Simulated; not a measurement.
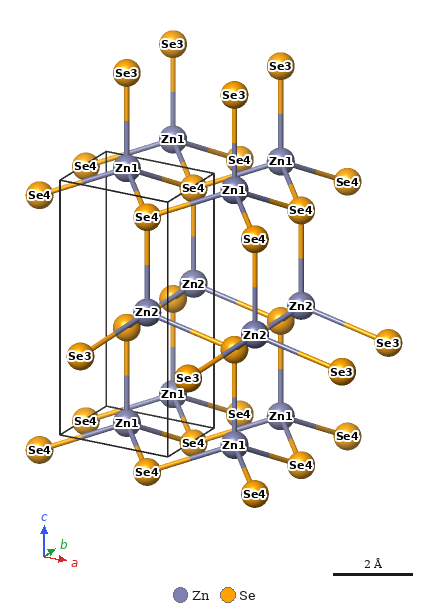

This is a crystal of ZnSe (built on the wurtzite type) at its r2SCAN-relaxed geometry. The picture is a ball-and-stick view of the cell of the calculation, repeated 2 × 2 × 1 with one cell outlined, seen slightly off an axis.

Level of theory: DFT, HSE06, plane waves, PAW. Set-up: plane-wave cutoff 420 eV; k-point mesh 6 × 6 × 4; occupations fixed; no spin polarisation.

Change: The cell is strained by −2.0 % along c and none across it (volume −2.0 %). The atoms were relaxed with r2SCAN under that strain, and this is a single point on that geometry.

Input file:
```yaml
crystal:
  lattice:
    - [3.9997796023, 0.0, 0.0]
    - [-1.9998898011, 3.4639107452, 0.0]
    - [0.0, 0.0, 6.4381060677]
  atoms:
    - { symbol: Zn, position: [0.3333333333, 0.6666666667, -0.0012690051] }
    - { symbol: Zn, position: [0.6666666667, 0.3333333333, 0.4987309949] }
    - { symbol: Se, position: [0.3333333333, 0.6666666667, 0.3762690051] }
    - { symbol: Se, position: [0.6666666667, 0.3333333333, 0.8762690051] }
kpoints:
  mp_grid: { grid: [6, 6, 4] }
  band_path:
    path:
      - [0.0, 0.0, 0.0]
      - [0.5, 0.0, 0.0]
      - [0.3333333333, 0.3333333333, 0.0]
      - [0.0, 0.0, 0.5]
      - [0.5, 0.0, 0.5]
      - [0.3333333333, 0.3333333333, 0.5]
    npoints: 1
hamiltonian:
  xc: hse06
scf:
  occupations: { method: fixed }
  n_extra_bands: 5
output:
  forces: true
  stress: true
  eigenvalues: true
```

Launched with:
```bash
dft run input.yaml --threads 2 --pin off --max-ram 2211MiB --backend cpu --events-out ev --progress --plain --runs-dir out
```

> Predict the response.

The energy rises by 6.9 meV per atom. The pressure goes from 1.2 to 2.7 GPa. The principal stresses (compression positive) are 3.8 GPa along c and 2.1 GPa across it. The largest forces, 0.014 eV/Å, act on Zn1, Zn2, Se3 and Se4. The band gap goes from 2.46 to 2.59 eV. Among the bonded contacts that change: Se–Zn 2.454 → 2.431 to 2.440 Å. The space group stays P6_3mc (No. 186).

The changed structure in the same view:

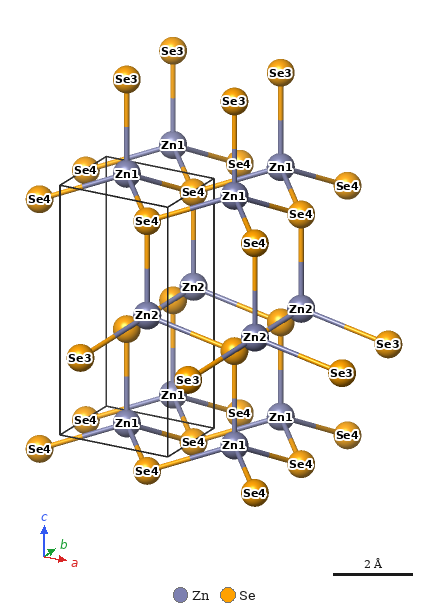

Run times: of two timed runs behind this (HSE06 single point; inputs of 4 atoms), the shorter took 3.7 min of wall time and the longer 3.8 min, on 2 threads of Intel Xeon Platinum 8259CL (Skylake/Cascade Lake). The hosts were shared, and the program was a development build.
